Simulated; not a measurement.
The calculation's input:

```
crystal:
  lattice:
    - [0.0, 3.5755279782, 3.5755279782]
    - [3.5755279782, 0.0, 3.5755279782]
    - [3.5755279782, 3.5755279782, 0.0]
  atoms:
    - { symbol: Pa, position: [0.0, 0.0, 0.0], spin: 0.05 }
    - { symbol: Sb, position: [0.2527967897, 0.2527967897, 0.2472032103] }
    - { symbol: Sb, position: [0.75, 0.75, 0.75] }
basis:
  ecutwfc: 420
  ecutrho_ratio: 4
kpoints:
  mp_grid: { grid: [8, 8, 8] }
hamiltonian:
  xc: pbesol
scf:
  occupations: { method: gaussian, width: 0.05 }
  lower_state_search: "off"
output:
  forces: true
  stress: true
  eigenvalues: true
  populations: true
  write_density: true
  write_potential: true
  elf: true
  volumetric_format: npy
magnetization:
  spin_polarized: true
checkpoint:
  read: start.run
  write: ck
  compress: false
  write_wavefunctions: false
  write_every: 100000
```

Run with:

```sh
dft run input.yaml --threads 4 --pin off --max-ram 4096MiB --backend cpu --events-out ev --progress --plain --runs-dir out
```

Below, planes, directions and counts refer to the conventional cell (a = 5.06 Å, b = 5.06 Å, c = 7.15 Å, α = 90.00°, β = 90.00°, γ = 90.00°).

Space group Imm2; started from the fluorite prototype, which need not be the ambient phase; changed on purpose from its base cell (atom 2 (Sb) moved 0.02 A along z); the program warned that a starting moment wasn't kept; spin-polarised, but the moments vanished.

Computed with an electronic-structure code, DFT PBEsol, scalar-relativistic, plane waves, PAW.

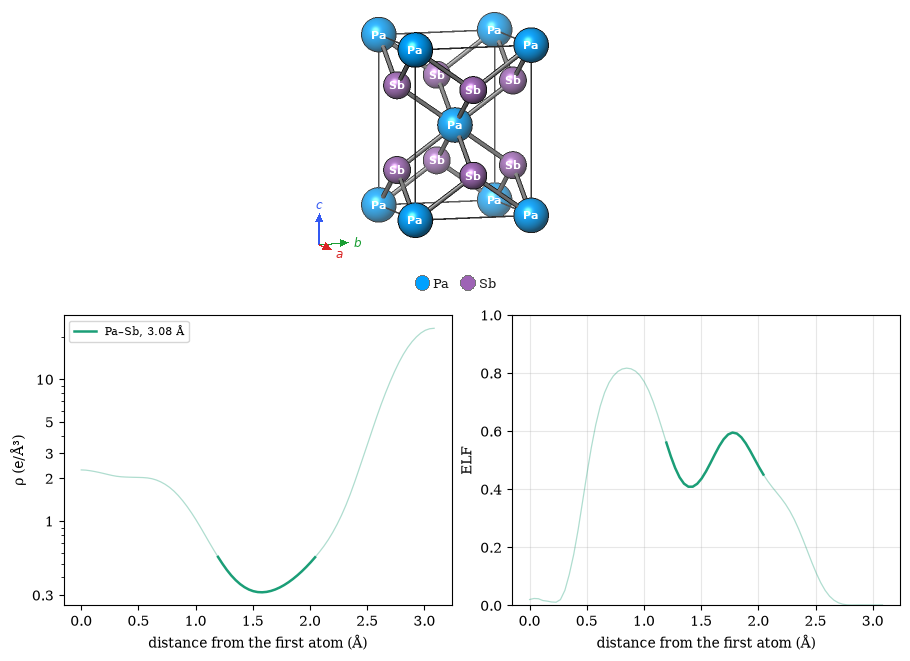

PaSb$_{2}$. Valence pseudo-density and electron localisation function along straight lines between neighbouring atoms. Thin, pale parts lie inside the atomic spheres. The structure is drawn too.

In a PAW calculation such maps are meaningful between the atoms, not at the nuclei.

What can be read from the curves?

Answer. Pa–Sb (3.08 Å): ρ is about 0.32 e/Å³ halfway; the ELF is about 0.45 at the midpoint.

The PBEsol single point behind this (3 atoms in its input) took 18 s on 4 threads of Arm Neoverse V1, with a peak memory of 0.78 GiB. The host was shared, and the program was a development build.
